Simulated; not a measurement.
# Calculations on O₃₂Ca₃₃

**1. Relaxation**

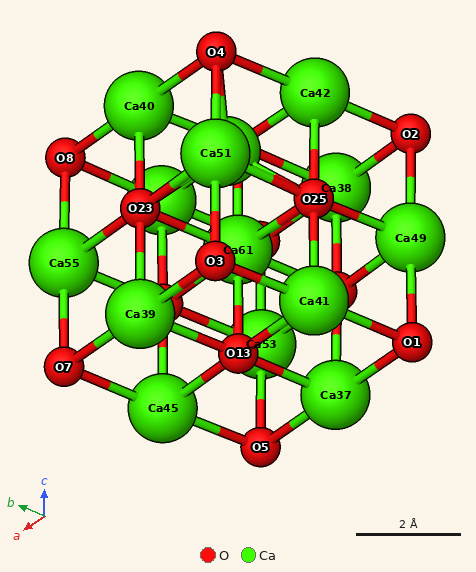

A defect cell of composition O$_{32}$Ca$_{33}$ (cell charge +1), before the relaxation. Style: ball-and-stick. Shown: the atoms within 4.2 Å of the atom that moves most (axes of the cell of the calculation (origin shifted)), from a free direction.

These are results of DFT, PBEsol, PAW, plane waves, not measurements.

Settings: plane-wave cutoff 420 eV; k-point mesh 1 × 1 × 1; mesh shifted by (0.25, 0.25, 0.25); collinear spin; atoms relaxed in a fixed cell; force threshold 0.03 eV/Å; at most 80 steps.

```
O Ca
1.0
     9.53520    0.00000    0.00000
     0.00000    9.53520    0.00000
     0.00000    0.00000    9.53520
O Ca
32 33
Direct
  0.25138 0.99847 0.00099
  0.24955 0.00342 0.49938
  0.25230 0.50080 0.99836
  0.24904 0.50053 0.50013
  0.74955 0.00006 0.00268
  0.74851 0.00242 0.49672
  0.75153 0.50053 0.99912
  0.74823 0.49955 0.50024
  0.00043 0.25019 0.00394
  0.00326 0.24971 0.50223
  0.00021 0.75191 0.00152
  0.99933 0.74552 0.49966
  0.49970 0.25047 0.00117
  0.50147 0.25052 0.50501
  0.49891 0.75061 0.99781
  0.50313 0.75289 0.50347
  0.00129 0.00183 0.24933
  0.99691 0.99427 0.75133
  0.99660 0.50332 0.25103
  0.99786 0.49727 0.74774
  0.50018 0.99763 0.25036
  0.50774 0.00243 0.75111
  0.49904 0.50142 0.25072
  0.49346 0.50057 0.74740
  0.25081 0.25012 0.24638
  0.24910 0.25016 0.75174
  0.25165 0.75204 0.25189
  0.25519 0.74964 0.74971
  0.74967 0.24910 0.24868
  0.74681 0.25202 0.74915
  0.75133 0.75061 0.24774
  0.75408 0.75003 0.75078
  0.99930 0.00263 0.00100
  0.99786 0.99943 0.49550
  0.99798 0.50141 0.99971
  0.00219 0.49923 0.50197
  0.49866 0.00309 0.99902
  0.49827 0.00182 0.49753
  0.49951 0.50134 0.99707
  0.50307 0.50196 0.49916
  0.24816 0.25167 0.99954
  0.24987 0.24824 0.50192
  0.24742 0.74710 0.99863
  0.24947 0.75148 0.50052
  0.74967 0.25011 0.99740
  0.75471 0.24916 0.50029
  0.75192 0.74844 0.99971
  0.75238 0.74815 0.50095
  0.25265 0.00217 0.25199
  0.24878 0.00063 0.74831
  0.24784 0.50392 0.25329
  0.25129 0.50204 0.75085
  0.74931 0.99829 0.25042
  0.75049 0.00354 0.74906
  0.75235 0.50069 0.24919
  0.75128 0.50066 0.75062
  0.00265 0.25093 0.25374
  0.00091 0.24815 0.74868
  0.00134 0.74666 0.25097
  0.00100 0.75254 0.74525
  0.49900 0.25204 0.24995
  0.50017 0.25268 0.74679
  0.49976 0.74866 0.24953
  0.50020 0.74950 0.74942
  0.37820 0.37622 0.37630
```

What does the optimiser find from here?

After 5 geometry steps the energy has fallen by 5.730 eV per cell of the calculation. The largest force component goes from 5.1 to 0.018 eV/Å. The largest move is that of Ca61, 0.45 Å along [1 −1 −1]. Largest moves by element: Ca 0.45 Å, O 0.11 Å. The lattice vectors keep their values. Near-neighbour distances that change, for instance: Ca40–Ca61 3.366 → 4.086 Å, Ca42–Ca51 3.401 → 4.094 Å, Ca40–Ca51 3.379 → 4.070 Å, Ca51–Ca61 3.392 → 4.069 Å. Bond angles that change, for instance: O21–Ca61–O23 179.6° → 164.9°, O13–Ca61–O14 179.0° → 164.9°, O25–Ca61–O29 178.4° → 165.1°.

The end point in the same view:

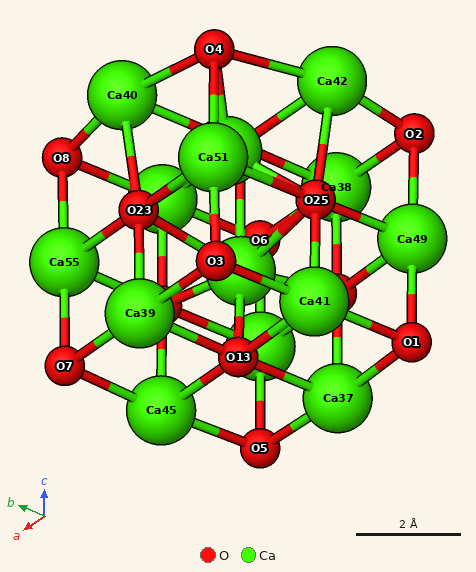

Limits of the set-up: the cell is charged, on a uniform background, and energies carry no finite-size correction.

**2. Relaxation**

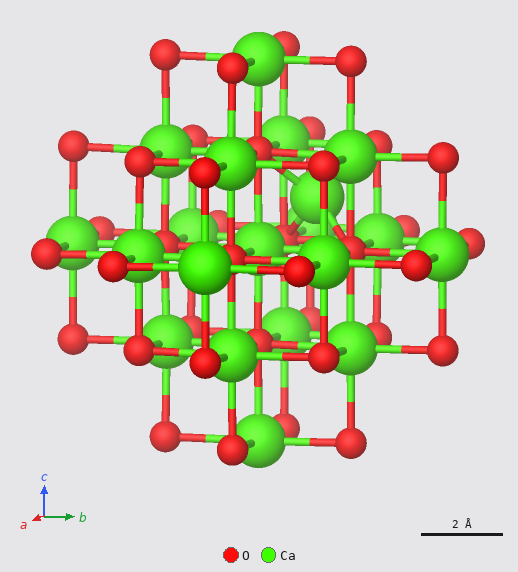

This is the input geometry for a relaxation of a defect cell of composition O32Ca33 (cell charge −1). A ball-and-stick model of the atoms within 5.8 Å of the atom that moves most (axes of the cell of the calculation (origin shifted)), seen slightly off an axis.

Theory: DFT, PBEsol, PAW, plane waves.

Set-up: plane-wave cutoff 420 eV; k-point mesh 1 × 1 × 1; mesh shifted by (0.25, 0.25, 0.25); collinear spin; atoms relaxed in a fixed cell; force threshold 0.03 eV/Å; at most 80 steps.

```xyz
65
Lattice="9.5352 0.0000 0.0000 0.0000 9.5352 0.0000 0.0000 0.0000 9.5352" Properties=species:S:1:pos:R:3 pbc="T T T"
O     2.3969    9.5206    0.0095
O     2.3795    0.0326    4.7617
O     2.4058    4.7752    9.5195
O     2.3746    4.7726    4.7688
O     7.1471    0.0006    0.0255
O     7.1372    0.0231    4.7363
O     7.1660    4.7727    9.5268
O     7.1346    4.7633    4.7699
O     0.0041    2.3856    0.0376
O     0.0311    2.3810    4.7889
O     0.0021    7.1696    0.0144
O     9.5289    7.1087    4.7644
O     4.7648    2.3883    0.0111
O     4.7816    2.3888    4.8154
O     4.7572    7.1572    9.5143
O     4.7975    7.1790    4.8007
O     0.0123    0.0175    2.3774
O     9.5057    9.4806    7.1641
O     9.5028    4.7993    2.3936
O     9.5148    4.7416    7.1299
O     4.7694    9.5126    2.3872
O     4.8414    0.0232    7.1620
O     4.7584    4.7811    2.3906
O     4.7052    4.7731    7.1266
O     2.3915    2.3850    2.3493
O     2.3752    2.3853    7.1679
O     2.3995    7.1708    2.4019
O     2.4333    7.1479    7.1486
O     7.1483    2.3752    2.3712
O     7.1210    2.4031    7.1433
O     7.1641    7.1572    2.3622
O     7.1903    7.1517    7.1589
Ca    9.5285    0.0250    0.0095
Ca    9.5148    9.5298    4.7247
Ca    9.5160    4.7811    9.5325
Ca    0.0208    4.7603    4.7864
Ca    4.7548    0.0295    9.5258
Ca    4.7511    0.0173    4.7441
Ca    4.7630    4.7804    9.5072
Ca    4.7968    4.7863    4.7596
Ca    2.3663    2.3998    9.5308
Ca    2.3825    2.3670    4.7859
Ca    2.3592    7.1237    9.5221
Ca    2.3788    7.1655    4.7725
Ca    7.1483    2.3848    9.5104
Ca    7.1963    2.3758    4.7704
Ca    7.1697    7.1365    9.5324
Ca    7.1741    7.1337    4.7767
Ca    2.4090    0.0207    2.4028
Ca    2.3722    0.0060    7.1353
Ca    2.3632    4.8050    2.4152
Ca    2.3961    4.7870    7.1596
Ca    7.1448    9.5189    2.3878
Ca    7.1561    0.0338    7.1424
Ca    7.1738    4.7742    2.3761
Ca    7.1636    4.7739    7.1573
Ca    0.0253    2.3927    2.4195
Ca    0.0087    2.3662    7.1388
Ca    0.0128    7.1196    2.3931
Ca    0.0095    7.1756    7.1061
Ca    4.7581    2.4033    2.3833
Ca    4.7692    2.4094    7.1208
Ca    4.7653    7.1386    2.3793
Ca    4.7695    7.1466    7.1459
Ca    3.6062    3.5873    3.5881
```

> What does the optimiser find from here?

Ca61 moves most: 0.40 Å along [1 −1 −1]. Largest moves by element: Ca 0.40 Å, O 0.12 Å. The cell doesn't change. Some distances before and after: Ca40–Ca61 3.366 → 4.009 Å, Ca42–Ca51 3.401 → 4.022 Å, Ca42–Ca61 3.379 → 3.999 Å, Ca40–Ca51 3.379 → 3.994 Å. Bond angles that change, for instance: O21–Ca61–O23 179.6° → 167.3°, O13–Ca61–O14 179.0° → 167.3°, O10–Ca42–O14 178.8° → 167.6°. The energy falls by 4.415 eV per cell of the calculation in 8 geometry steps. Largest force component: 4.2 eV/Å at the start, 0.014 eV/Å at the end. Cost: 8.4 s on 1 × NVIDIA GB200 with 8 threads of Arm Neoverse-V2, peak memory 1.9 GiB.

History of the run:

```json
{"step": "0", "E − E(0), meV/atom": "0.00", "largest force component, eV/Å": "4.2349"}
{"step": "1", "E − E(0), meV/atom": "-49.99", "largest force component, eV/Å": "1.6535"}
{"step": "2", "E − E(0), meV/atom": "-67.31", "largest force component, eV/Å": "0.1812"}
{"step": "3", "E − E(0), meV/atom": "-67.36", "largest force component, eV/Å": "0.1384"}
{"step": "4", "E − E(0), meV/atom": "-67.85", "largest force component, eV/Å": "0.0640"}
{"step": "5", "E − E(0), meV/atom": "-67.88", "largest force component, eV/Å": "0.0706"}
{"step": "6", "E − E(0), meV/atom": "-67.88", "largest force component, eV/Å": "0.0883"}
{"step": "7", "E − E(0), meV/atom": "-67.93", "largest force component, eV/Å": "0.0139"}
{"step": "8", "E − E(0), meV/atom": "-67.93", "largest force component, eV/Å": "0.0140"}
```

The end point in the same view:

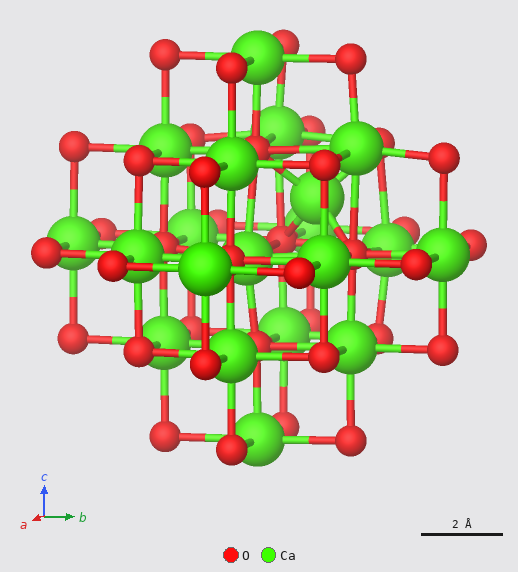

Limits of the set-up: the cell is charged, on a uniform background, and energies carry no finite-size correction.

**3. Defect**

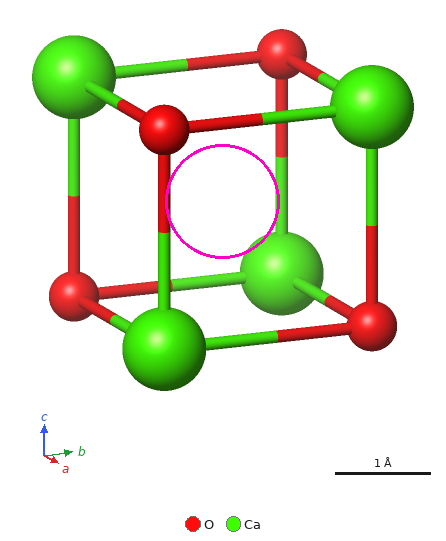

Perfect CaO. A ball-and-stick model of the atoms within 3.8 Å of one point, seen slightly off an axis.

Theory: DFT, PBEsol, PAW, plane waves. Set-up: plane-wave cutoff 420 eV; k-point mesh 1 × 1 × 1; mesh shifted by (0.25, 0.25, 0.25); no spin polarisation. Fermi-Dirac smearing of 0.01 eV. A uniform background neutralises the charged cell. The axes drawn are those of the host's conventional cell.

An extra calcium atom is put between the host's atoms (an interstitial) at the ringed place, in charge state +2. The supercell has 64 sites, and the atoms are relaxed at the host's cell.

How do the neighbours respond?

The Ca atom starts at a place that has, in the undisturbed host, about 4 Ca at 2.06 to 2.07 Å, 4 O at 2.06 to 2.07 Å around it and ends with 4 O at 2.10 Å, 4 Ca at 2.52 Å. Of the host's atoms, a calcium atom moves furthest from its site, by 0.45 Å.

The relaxed defect, seen from the same direction:

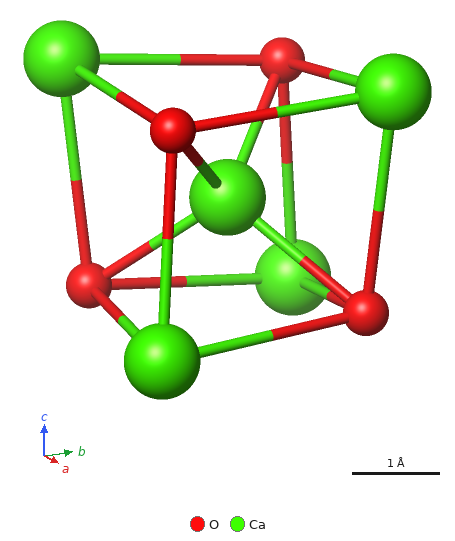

Limits of the set-up: the cell is charged, on a uniform background, and energies carry no finite-size correction.

**4. Defect**

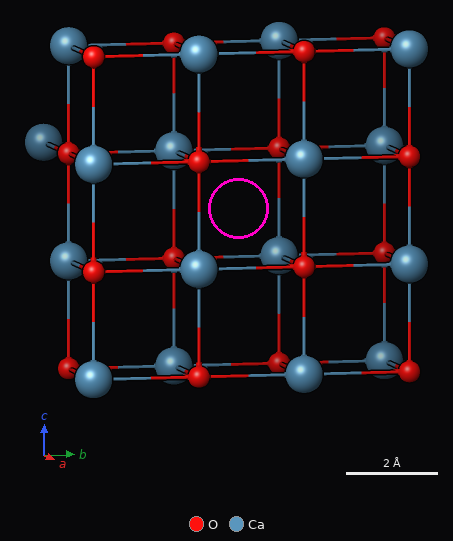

Perfect CaO. A ball-and-stick model of the atoms within 5.4 Å of one point, in a slice 5.0 Å thick across the line of sight, seen slightly off an axis.

All numbers below come from DFT, PBEsol, PAW, plane waves. (plane-wave cutoff 420 eV; k-point mesh 1 × 1 × 1; mesh shifted by (0.25, 0.25, 0.25); no spin polarisation) Fermi-Dirac smearing of 0.01 eV. The axes drawn are those of the host's conventional cell.

An extra calcium atom is put between the host's atoms (an interstitial) at the ringed place, in charge state 0. The supercell has 64 sites, and the atoms are relaxed at the host's cell.

**How do the neighbours respond?**

The Ca atom starts at a place that has, in the undisturbed host, about 4 Ca at 2.06 to 2.07 Å, 4 O at 2.06 to 2.07 Å around it and ends with 4 O at 2.13 Å, 4 Ca at 2.47 to 2.48 Å. Of the host's atoms, a calcium atom moves furthest from its site, by 0.41 Å.

The relaxed defect, seen from the same direction:

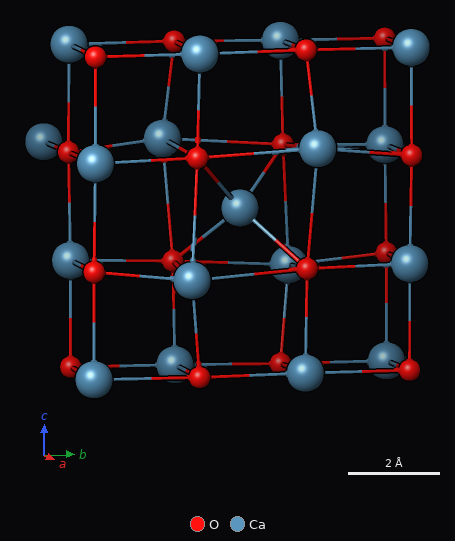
